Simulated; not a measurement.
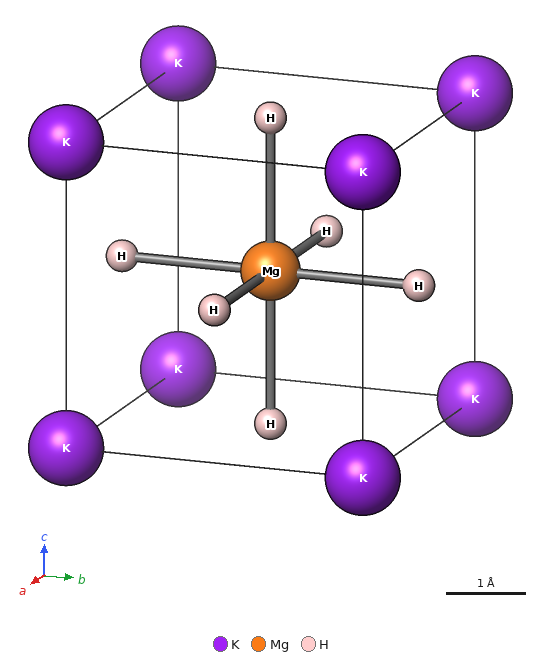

Phonons of solid KMgH3 (a generated structure), space group Pm-3m (No. 221), at the zone centre. Style: ball-and-stick. Shown: the cell of the calculation, slightly off an axis. Only the shorter bonds are drawn.

Computed with an electronic-structure code, DFT PBE, scalar-relativistic, plane waves, PAW. Settings: plane-wave cutoff 420 eV; k-point mesh 8 × 8 × 8; occupations fixed; no spin polarisation.

Frequencies are those without the non-analytic (LO–TO) term.

### List the optical modes.

The calculation's cell holds 5 atoms, so there are 12 optical modes, in 4 levels. The optical modes span 3T₁u + T₂u. No level is unstable.

```
level  symmetry  frequency (cm⁻¹)         activity
    1       T₁u               181  infrared-active
    2       T₁u               578  infrared-active
    3       T₂u               643           silent
    4       T₁u              1151  infrared-active
```

The displacement patterns (one member of each degenerate set):

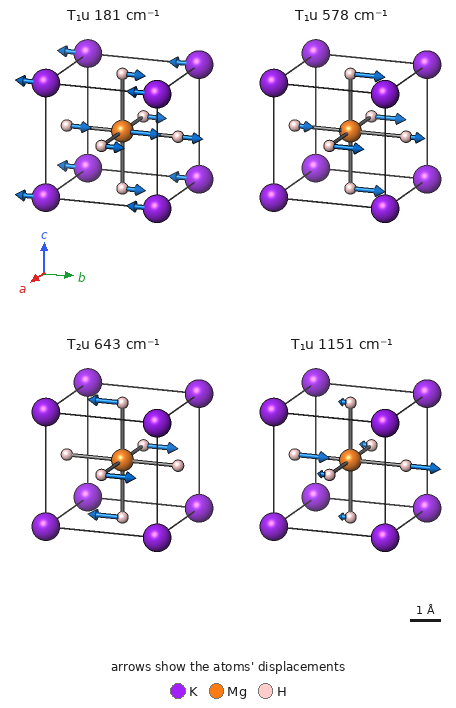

The PBE phonon run behind this took 2.3 min on one thread of Intel Xeon 6975P-C (Granite Rapids), with a peak memory of 0.91 GiB. The command was `dft run input.yaml --threads 1 --pin off --max-ram 2048MiB --backend cpu --events-out ev --progress --plain --runs-dir out`. The host was shared, so the time is rough. The program was a development build.
